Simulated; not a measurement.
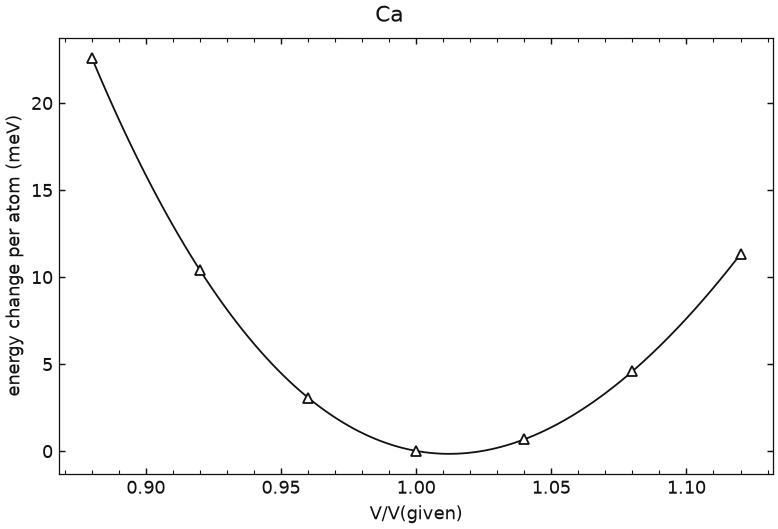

**Figure.** Energy change per atom against V/V(given) for Ca, space group Fd-3m (No. 227).

V(given) is 81.14 Å³/atom.

A third-order Birch–Murnaghan fit gives V0 = 82.13 Å³/atom, B0 = 4.46 GPa. The energy change per atom is 22.61 meV at V/V(given) 0.88 and 11.31 meV at 1.12; the lowest computed point is at V/V(given) 1.00 (0.00 meV).

Calculation: plane-wave DFT, scalar-relativistic PAW made under PBE with cores redone for the functional, no dispersion; the given relaxed cell is scaled uniformly, energy at zero smearing counts from the unscaled cell, pressure at the given Fermi-Dirac smearing is positive in compression. Level: r2SCAN, no spin polarisation.

- wave cutoff: 500 eV
- smearing width: 0.1 eV
- k mesh: 7×7×7

Cell as given: a = 6.122 Å, b = 6.122 Å, c = 6.122 Å, α = 60.00°, β = 60.00°, γ = 60.00°; 2 atoms.

Cost: 7 timed runs behind this (r2SCAN equation of state; inputs of 2 atoms) took 8.2 to 16 s of wall time each (median 12 s), on one thread of Intel Xeon Platinum 8259CL (Skylake/Cascade Lake). The hosts were shared, and the program was a development build.
